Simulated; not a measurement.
**LuAs: density, localisation and related maps**

```
CELL_PARAMETERS angstrom
6.31076 0.00000 0.00000
0.00000 0.00000 -6.31076
0.00000 6.31076 0.00000
ATOMIC_POSITIONS crystal
Lu 0.50000 0.50000 0.00000
Lu 0.00000 0.50000 0.50000
Lu 0.00000 0.00000 0.00000
Lu 0.50000 0.00000 0.50000
As 0.25000 0.75000 0.25000
As 0.75000 0.75000 0.75000
As 0.75000 0.25000 0.25000
As 0.25000 0.25000 0.75000
```

Space group F-43m; started from the zincblende prototype, which need not be the ambient phase.

Theory: DFT, HSE06, plane waves, PAW.

Core electrons are frozen (PAW), and the valence fields are smoothed inside the atomic spheres.

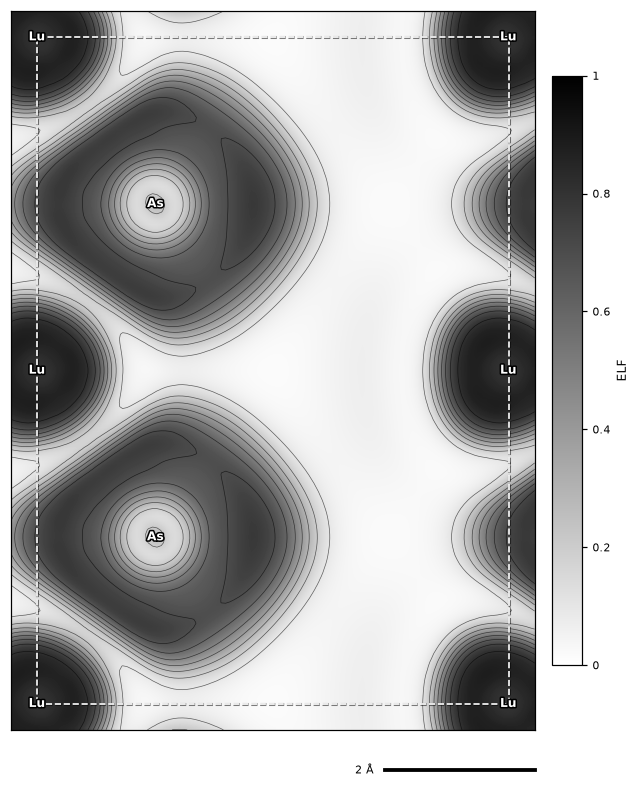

Figure 1. Electron localisation function on the (011) plane of the conventional cell.

Describe what can be read from this map.

- The section cuts through Lu and As sites.
- Lu–As (2.73 Å): the ELF is about 0.45 at the midpoint.
- The features right at Lu lie inside the PAW spheres, where the map follows smoothed inner orbitals and isn't to be read closely.

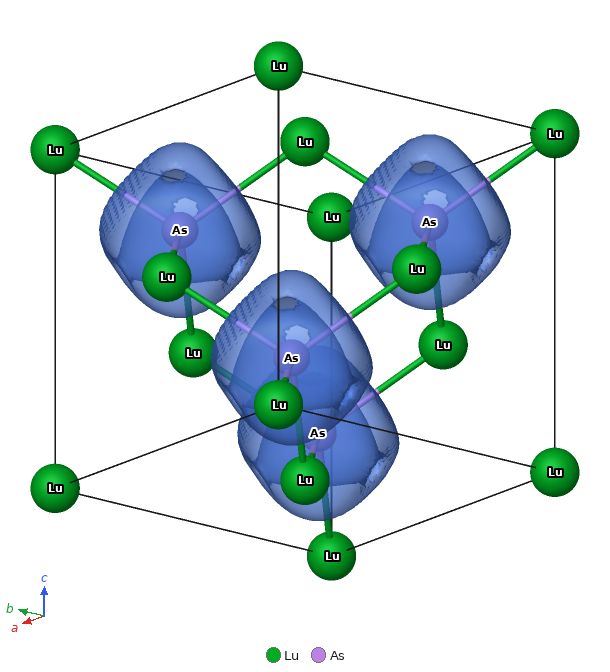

Figure 2. Isosurface of the electron localisation function at 0.7 (blue), seen at an oblique angle. Only the valence region is drawn (cores and ρ < 0.01 e/Å³ removed). Sticks mark near contacts.

Describe the localisation domains.

The surface consists of four regions wrapped around As (the valence shell of each), counted in one cell of 8 atoms. Regions shared between cells count once.

Does the calculation give a band gap?

It is gapped, with a Kohn–Sham gap of 2.4 eV at the computed k-points, an upper bound to the gap of this method.

Cost: the HSE06 single point behind this (2 atoms in its input) took 19 s of wall time on 4 threads of Arm Neoverse N1, with a peak memory of 0.9 GiB. The command was `dft run input.yaml --threads 4 --pin off --max-ram 3686MiB --backend cpu --events-out ev --progress --plain --runs-dir out`. The host was shared, so the time is rough. The program was a development build.
